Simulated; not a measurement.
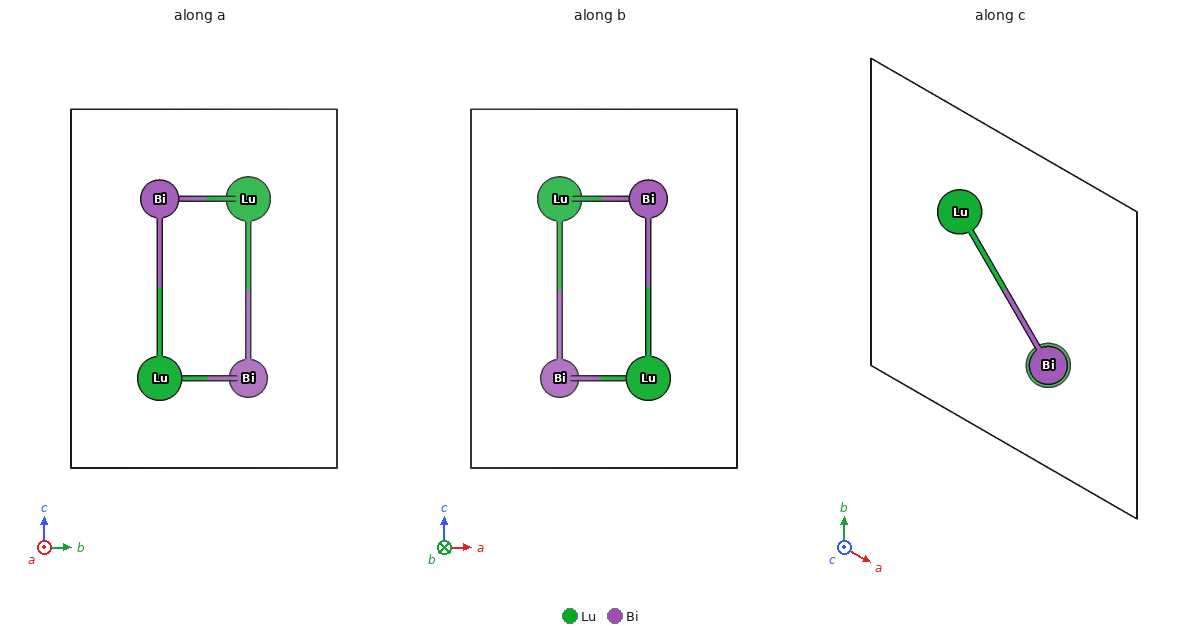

This ball-and-stick model is shown along the a axis, along the b axis and along the c axis. The conventional unit cell is outlined; an atom on or near a face, edge or corner is repeated at each equivalent position.

Lattice parameters: a = 5.2562 Å, b = 5.2562 Å, c = 6.1399 Å, α = 90.000°, β = 90.000°, γ = 120.000°.

Q: Give the atomic positions as a CIF in P1 with every atom of the cell.

A:
```cif
data_structure
_symmetry_space_group_name_H-M 'P 1'
_symmetry_Int_Tables_number 1
_cell_length_a 5.2562
_cell_length_b 5.2562
_cell_length_c 6.1399
_cell_angle_alpha 90.000
_cell_angle_beta 90.000
_cell_angle_gamma 120.000
_cell_volume 146.90
loop_
_atom_site_label
_atom_site_type_symbol
_atom_site_fract_x
_atom_site_fract_y
_atom_site_fract_z
_atom_site_occupancy
Lu1 Lu 0.3333 0.6667 0.7500 1
Lu2 Lu 0.6667 0.3333 0.2500 1
Bi1 Bi 0.3333 0.6667 0.2500 1
Bi2 Bi 0.6667 0.3333 0.7500 1
```

Origin of the cell: a structure type filled with these elements by a generator (whether the compound takes this form wasn't checked). Earlier steps of the study, as a rule a relaxation of our own, may have changed the cell and positions, so they can lie some per cent off the listed ones. It was run through an electronic-structure code as a DFT input.

Run time: the r2SCAN dynamics run behind this (4 atoms in its input) took 4.7 min (wall time) on 4 threads of Arm Neoverse V1, with a peak memory of 1.1 GiB. Launch command: `dft run input.yaml --threads 4 --pin off --max-ram 3686MiB --backend cpu --events-out ev --progress --plain --runs-dir out`. The host was shared, and the program was a development build.
